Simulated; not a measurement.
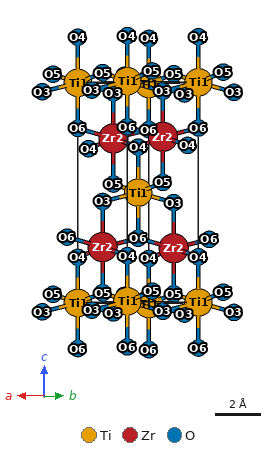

Starting structure of a crystal of ZrTiO4 (built on the anatase host type). A ball-and-stick model of the conventional cell (2 times the calculation's cell), seen from a free direction. Lengths and directions refer to the drawn axes.

Theory: DFT, PBE, plane waves, PAW.

The input:
```yaml
crystal:
  lattice:
    - [-1.9299549, 1.9299549, 4.90584624]
    - [1.9299549, -1.9299549, 4.90584624]
    - [1.9299549, 1.9299549, -4.90584624]
  atoms:
    - { symbol: Ti, position: [0.0, 0.0, 0.0] }
    - { symbol: Zr, position: [0.75, 0.25, 0.5] }
    - { symbol: O, position: [0.95715212, 0.45715212, 0.5] }
    - { symbol: O, position: [0.20715212, 0.20715212, 0.0] }
    - { symbol: O, position: [0.54284788, 0.04284788, 0.5] }
    - { symbol: O, position: [0.79284788, 0.79284788, 0.0] }
kpoints:
  mp_grid: { grid: [8, 8, 8] }
hamiltonian:
  xc: pbe
scf:
  occupations: { method: fermi_dirac, width: 0.02 }
relax:
  f_tol: 0.005
  cell: {}
output:
  write_density: true
  write_potential: true
  elf: true
  volumetric_format: npy
```

Command:
```bash
dft run input.yaml --threads 4 --pin off --max-ram 6451MiB --backend cpu --events-out ev --progress --plain --runs-dir out
```

Predict the outcome.

Answer. The largest moves relative to the cell, 0.14 Å, are those of O4 and O6. O4 goes along −c. Ti and Zr stay in place. The drawn cell changes as follows: a = b 3.860 → 3.917 Å (+1.5 %), c 9.812 → 10.249 Å (+4.5 %); the volume changes by +7.6 %. Some distances before and after: Zr2–O3 2.033 → 2.186 Å, Ti1–Zr2 3.121 → 3.225 Å, Zr2–O4 1.975 → 2.042 Å, Ti1–O4 2.033 → 1.984 Å. Bond angles that change, for instance: O4–Zr2–O4 155.4° → 147.1°, Zr2–O4–Zr2 155.4° → 147.1°, O3–Zr2–O4 102.3° → 106.4°. The space group stays I-4m2 (No. 119). After 6 accepted moves (8 points after the start) the energy has fallen by 109 meV per atom. Largest force component: 2.3 eV/Å at the start, 0.00094 eV/Å at the end. The pressure goes from 17.74 to 0.01 GPa. The SCF was repeated twice at an unchanged geometry on a basis and grid sized afresh for the cell, which shifted the energy by 5.4 meV per atom at most. The run took 33 s on 4 threads of Arm Neoverse V2, with other jobs on the host, peak memory 0.49 GiB.

The structure at the end:

```xyz
6
Lattice="-1.9585 1.9585 5.1244 1.9585 -1.9585 5.1244 1.9585 1.9585 -5.1244" Properties=species:S:1:pos:R:3 pbc="T T T"
Ti    1.9585    1.9585   -5.1244
Zr    0.0000    1.9585    2.5622
O     0.0000    1.9585    4.7486
O     1.9585    1.9585   -3.1405
O     0.0000    1.9585    0.3758
O     1.9585    1.9585    3.1405
```

The end point in the same view:

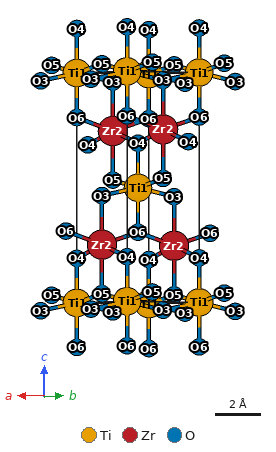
